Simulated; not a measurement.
Geometry relaxation, with input and output: MgSi64 (charge −1) (part 3 of 3)

MgSi64 (defect cell, 65 atoms in the cell, total charge −1); DFT, PBEsol, PAW, plane waves; cutoff 420 eV, 1×1×1 k-mesh, Fermi–Dirac smearing of 0.01 eV.

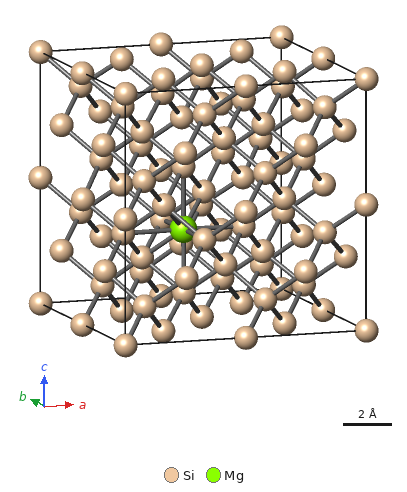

The input geometry (ball-and-stick view of the cell of the calculation, seen slightly off an axis).

The program's output, continued
```
    - { symbol: Si, position: [-0.00046890940798631345, 0.7494970646973977, 0.7496448238908263] }
    - { symbol: Si, position: [0.50769700048045, 0.24121496541757773, 0.24171040355055284] }
    - { symbol: Si, position: [0.5002935653907441, 0.24839380836497385, 0.7506578446560196] }
    - { symbol: Si, position: [0.5002607001878013, 0.7505016372641671, 0.24861649334538527] }
    - { symbol: Si, position: [0.49812337761707665, 0.751816909412036, 0.7520539081935206] }
    - { symbol: Si, position: [0.12216348537522141, 0.3743977852522926, 0.37414199020866057] }
    - { symbol: Si, position: [0.12553557735322896, 0.3754783777616595, 0.8754573431777681] }
    - { symbol: Si, position: [0.125447709273285, 0.8754138499392076, 0.37547043621096754] }
    - { symbol: Si, position: [0.12464485531054072, 0.8747119794535962, 0.874678396389046] }
    - { symbol: Si, position: [0.6295221884321076, 0.37487274350358163, 0.374999335057642] }
    - { symbol: Si, position: [0.6248540734310578, 0.37490081591996155, 0.8750453285767607] }
    - { symbol: Si, position: [0.6249519771514438, 0.8749743346065069, 0.3749571796398849] }
    - { symbol: Si, position: [0.6258089653220207, 0.8754892621800628, 0.8755554847781677] }
    - { symbol: Mg, position: [0.37502679328226574, 0.3752448024320785, 0.3748470878187985] }
--- Löwdin populations: 65 sites ---
  site symbol       q [e]    m [muB]
     0     Si      3.9940     0.0040
     1     Si      3.9933     0.0056
     2     Si      3.9930     0.0049
     3     Si      3.9955     0.0052
     4     Si      3.9928     0.0046
     5     Si      3.9955     0.0050
     6     Si      3.9954     0.0048
     7     Si      4.1232     0.0044
     8     Si      3.9910     0.0057
     9     Si      3.9865     0.0089
    10     Si      3.9849     0.0073
    11     Si      3.9945     0.0050
    12     Si      3.9838     0.0056
    13     Si      3.9946     0.0052
    14     Si      3.9946     0.0055
    15     Si      3.9758     0.0051
    16     Si      3.9762     0.0184
    17     Si      4.1169     0.0307
    18     Si      3.9780     0.0186
    19     Si      3.9766     0.0197
    20     Si      3.9780     0.0192
    21     Si      3.9765     0.0194
    22     Si      3.9762     0.0168
    23     Si      3.9767     0.0182
    24     Si      4.0714     0.0286
    25     Si      4.0762     0.0212
    26     Si      3.9770     0.0180
    27     Si      3.9772     0.0175
    28     Si      3.9771     0.0184
    29     Si      3.9773     0.0179
    30     Si      3.9746     0.0189
    31     Si      3.9741     0.0166
    32     Si      3.9712     0.0136
    33     Si      3.9728     0.0125
    34     Si      4.1105     0.0281
    35     Si      3.9718     0.0145
    36     Si      3.9729     0.0143
    37     Si      3.9716     0.0122
    38     Si      3.9715     0.0139
    39     Si      3.9718     0.0126
    40     Si      4.0619     0.0208
    41     Si      3.9723     0.0129
    42     Si      4.0721     0.0166
    43     Si      3.9725     0.0125
    44     Si      3.9726     0.0140
    45     Si      3.9699     0.0137
    46     Si      3.9728     0.0138
    47     Si      3.9697     0.0118
    48     Si      3.9676     0.0099
    49     Si      3.9690     0.0085
    50     Si      3.9690     0.0096
    51     Si      3.9683     0.0088
    52     Si      4.1052     0.0244
    53     Si      3.9682     0.0105
    54     Si      3.9680     0.0103
    55     Si      3.9682     0.0084
    56     Si      4.0558     0.0149
    57     Si      3.9690     0.0093
    58     Si      3.9691     0.0100
    59     Si      3.9664     0.0101
    60     Si      4.0676     0.0126
    61     Si      3.9692     0.0091
    62     Si      3.9693     0.0099
    63     Si      3.9666     0.0083
    64     Mg      8.5036     0.0008
  spilling = 0.010689 (of n_electrons = 267.000000)
```

Results in brief

```tsv
quantity	value
outcome	converged
electrons treated	267
free energy	−41678.5457 eV
Fermi energy	6.967 eV
net moment of the cell	0.97 μB
largest force (length of the vector) at the end	0.015 eV/Å
hardware	1 × NVIDIA GB300 Max-Q, 8 threads of Arm Neoverse-V2, 125 GiB of memory available, shared host
wall time	8.2 s (CPU time 16 s)
peak memory	2 GiB
```

Remarks

The k-point mesh may be coarse for a cell of this size, so the results may not be converged.
